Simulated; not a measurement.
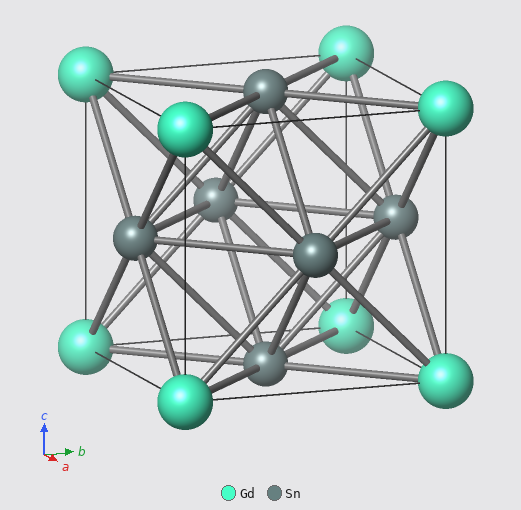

A ball-and-stick rendering, viewed slightly off an axis. The edges of the conventional unit cell are marked.

GdSn3, Cu₃Au (L1₂) type, space group Pm-3m (No. 221), a = 4.732 Å, b = 4.732 Å, c = 4.732 Å, α = 90.00°, β = 90.00°, γ = 90.00°. The model was built from a structure type known for this compound. Earlier steps of the study, as a rule a relaxation of our own, may have changed the cell and positions, so they can lie some per cent off the listed ones. It was run through an electronic-structure code as a DFT input.

This one geometry was computed with an electronic-structure code (DFT, plane waves, PAW) at three levels of theory: PBEsol, PBE and LDA.

### Which level gives the highest pressure at this volume, and what does that say about its equilibrium volume?

Highest: PBE (0.0 GPa), which points to the largest equilibrium volume. Lowest, with the smallest volume: LDA (-4.8 GPa). Levels within 0.5 GPa of each other can't be told apart.

### How does the band gap change with the level of theory?

All levels give a metal.

### Collect the results in a table.

| level | cutoff (eV) | k-mesh of the run's cell | gap (eV) | pressure (GPa) | absolute moment (μB/atom) |
| --- | --- | --- | --- | --- | --- |
| PBEsol | 420 | 8×8×4 | metal | -3.1 | 1.78 |
| PBE | 420 | 8×8×4 | metal | 0.0 | 1.78 |
| LDA | 420 | 8×8×4 | metal | -4.8 | 1.77 |

Gaps are taken on the k-mesh or band path of each run.

Wall time of the runs with 8 atoms in the input: PBEsol single point, 50 s; PBE single point, 52 s; LDA single point, 64 s. They ran on 2 threads of Arm Neoverse V2. Launch command: `dft run input.yaml --threads 2 --pin off --max-ram 2662MiB --backend cpu --events-out ev --progress --plain --runs-dir out`. Each time covers all that its run computed. The hosts were shared with other jobs. The program was a development build.
